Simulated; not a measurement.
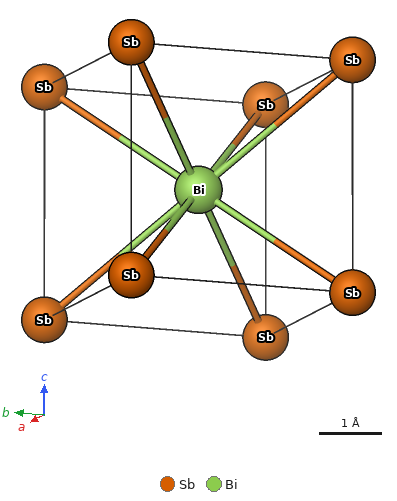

Phonons of solid BiSb (a generated structure) at a fixed volume, space group Pm-3m (No. 221), at the zone centre. The picture is a ball-and-stick view of the cell of the calculation, seen from a free direction.

Level of theory: DFT LDA, scalar-relativistic, plane waves, PAW.

The input:
```yaml
crystal:
  lattice:
    - [3.8736, 0.0, 0.0]
    - [0.0, 3.8736, 0.0]
    - [0.0, 0.0, 3.8736]
  atoms:
    - { symbol: Sb, position: [0.0, 0.0, 0.0] }
    - { symbol: Bi, position: [0.5, 0.5, 0.5] }
basis:
  ecutwfc: 420
kpoints:
  mp_grid: { grid: [12, 12, 12] }
hamiltonian:
  xc: lda
scf:
  occupations: { method: fermi_dirac, width: 0.15 }
output:
  eigenvalues: true
phonons:
  method: dfpt
  eigenvectors: true
```

Run as
```bash
dft run input.yaml --threads 1 --pin off --max-ram 1228MiB --backend cpu --events-out ev --progress --plain --runs-dir out
```

The frequencies depend somewhat on the k-mesh and the smearing.

### Give the spectrum at this point.

The calculation's cell holds 2 atoms, so there are 3 optical modes, in 1 level. The optical modes span T₁u. No level is unstable.

```csv
level,symmetry,frequency (cm⁻¹),activity
1,T₁u,26,infrared-active
```

The crystal is a metal, so free carriers screen the infrared response.

The displacement patterns (one member of each degenerate set):

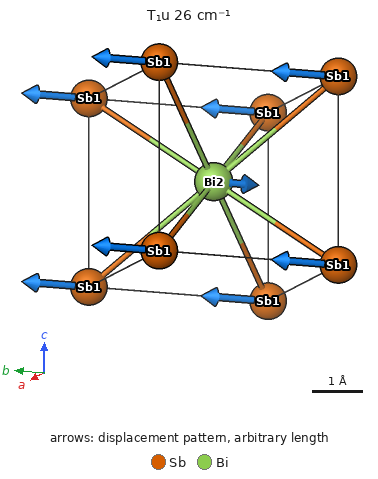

Cost: the LDA phonon run behind this took 54 s on one thread of Intel Xeon Platinum 8259CL (Skylake/Cascade Lake), with a peak memory of 0.89 GiB. The host was shared, so the time is rough. The program was a development build.
